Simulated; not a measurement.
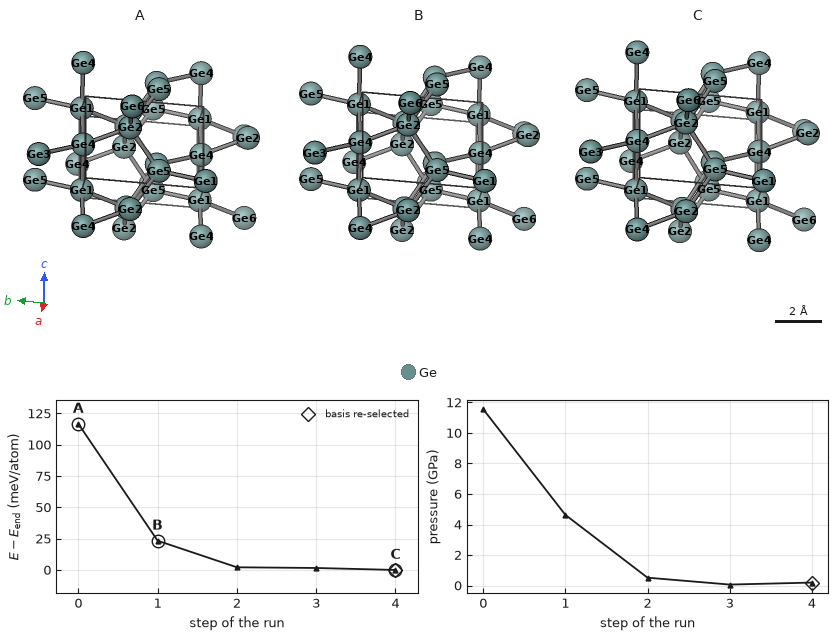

Frames of a relaxation of crystalline Ge (a generated structure, set up in P6_522) (coarse preliminary run), marked on the history of the run. A ball-and-stick model of the cell of the calculation, seen from a free direction.

All numbers below come from DFT PBE, scalar-relativistic, plane waves, PAW.

Input file:
```yaml
crystal:
  lattice:
    - [6.20551832, 0.0, 0.0]
    - [-3.10275916, 5.37413651, 0.0]
    - [0.0, 0.0, 3.65965894]
  atoms:
    - { symbol: Ge, position: [0.6226507, 0.0, 0.0] }
    - { symbol: Ge, position: [0.0, 0.6226507, 0.66666667] }
    - { symbol: Ge, position: [0.3773493, 0.3773493, 0.33333333] }
    - { symbol: Ge, position: [0.3773493, 0.0, 0.5] }
    - { symbol: Ge, position: [0.0, 0.3773493, 0.16666667] }
    - { symbol: Ge, position: [0.6226507, 0.6226507, 0.83333333] }
basis:
  ecutwfc: 420
kpoints:
  mp_grid: { grid: [3, 3, 6] }
hamiltonian:
  xc: pbe
scf:
  occupations: { method: gaussian, width: 0.1 }
  lower_state_search: "off"
output:
  forces: true
  stress: true
  eigenvalues: true
relax:
  adjacent_minimum: "off"
  f_tol: 0.04
  max_steps: 70
  cell: { stress_tol: 0.4 }
```

Run as
```bash
dft run input.yaml --threads 1 --pin off --max-ram 2560MiB --backend cpu --events-out ev --progress --plain --runs-dir out
```

> Describe the path.

The largest moves relative to the cell, 0.025 Å, are those of Ge1, Ge2, Ge3, Ge4, Ge5 and Ge6. Ge5 goes along +b. The volume changes by +15.6 %, with a = b 6.206 → 6.407 Å (+3.2 %), c 3.660 → 3.970 Å (+8.5 %). Some distances before and after: Ge1–Ge4 2.380 → 2.501 Å, Ge1–Ge5 2.420 → 2.531 Å. Bond angles that change, for instance: Ge4–Ge1–Ge4 100.5° → 105.1°. The space group stays P6_522 (No. 179). The energy falls by 117 meV per atom in 3 accepted moves (4 points after the start). Largest force component: 0.29 eV/Å at the start, 0.01 eV/Å at the end. The pressure goes from 11.56 to 0.19 GPa. The SCF was repeated once at an unchanged geometry on a basis and grid sized afresh for the cell, which shifted the energy by 1.6 meV per atom at most. Cost: 89 s on 1 thread of Intel(R) Xeon(R) Processor @ 2.50GHz (Skylake/Cascade Lake) (shared host), peak memory 0.4 GiB. Energy changes below include the shifts from bases selected anew. From step 0 to 1: volume +8.3 %, energy −93.3 meV per atom. From step 1 to 4: volume +6.8 %, energy −23.4 meV per atom.

```csv
step,"E − E(0), meV/atom","largest force component, eV/Å","pressure, GPa","volume, Å³/atom",note
0,0.00,0.2921,11.56,20.341,
1,-93.33,0.0526,4.63,22.022,
2,-114.56,0.0063,0.52,23.350,
3,-115.12,0.0114,0.06,23.523,
4,-116.69,0.0102,0.19,23.523,"same geometry, new basis"
```
